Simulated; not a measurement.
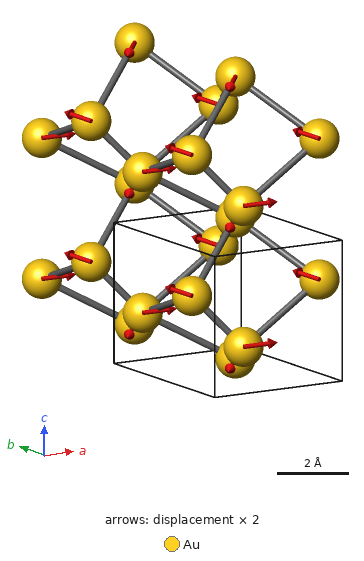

A relaxation of crystalline Au (built on the trigonal selenium_152 type) (coarse preliminary run). The starting structure is drawn; red arrows show the displacements (the part carried along by the change of the cell is left out), 2 times their true length.

Style: ball-and-stick. Shown: the cell of the calculation, repeated 1 × 2 × 2 with one cell outlined, from a free direction.

Case: trigonal selenium type (P3_121, No. 152).

These are results of DFT PBE, scalar-relativistic, plane waves, PAW, not measurements.

Input
```yaml
crystal:
  lattice:
    - [3.8375023409, 0.0, 0.0]
    - [-1.9187511705, 3.3233745143, 0.0]
    - [0.0, 0.0, 4.3537748656]
  atoms:
    - { symbol: Au, position: [0.2254, 0.0, 0.3333333333] }
    - { symbol: Au, position: [0.0, 0.2254, 0.6666666667] }
    - { symbol: Au, position: [0.7746, 0.7746, 0.0] }
basis:
  ecutwfc: 420
kpoints:
  mp_grid: { grid: [6, 6, 4] }
hamiltonian:
  xc: pbe
scf:
  occupations: { method: gaussian, width: 0.1 }
  lower_state_search: "off"
output:
  forces: true
  stress: true
  eigenvalues: true
relax:
  adjacent_minimum: "off"
  f_tol: 0.04
  max_steps: 70
  cell: { stress_tol: 0.4 }
```

### What did the optimiser do to the structure, and how much energy did it gain?

The energy falls by 3406 meV per atom in 14 accepted moves (18 points after the start). Largest force component: 21 eV/Å at the start, 0.00057 eV/Å at the end. Pressure: 98.44 GPa at the start and −0.02 GPa at the end. The line search rejected the trial steps at points 9, 15 of the run, counted from 0. The SCF was repeated twice at an unchanged geometry on a basis and grid sized afresh for the cell, which shifted the energy by 15.4 meV per atom at most. The largest moves relative to the cell, 0.52 Å, are those of Au1, Au2 and Au3. Au1 goes along +a. The volume changes by −1.9 %, with a = b 3.838 → 4.793 Å (+24.9 %), c 4.354 → 2.738 Å (−37.1 %). Near-neighbour distances that change, for instance: Au1–Au1 4.354 → 2.738 Å, Au1–Au2 2.086 → 2.914 Å, Au1–Au2 (another image) 3.020 → 2.914 Å. Among the angles between lasting bonds that change: Au2–Au1–Au3 103.1° → 69.3°, Au2–Au1–Au2 78.9° → 110.7°, Au2–Au1–Au3 99.0° → 69.3°. The space group (tolerance 0.01 Å) goes from P3_121 (No. 152) to R-3m (No. 166).

Timing: the PBE cell relaxation behind this (3 atoms in its input) needed 92 s (wall time) on one thread (processor not recorded). The program was a development build.
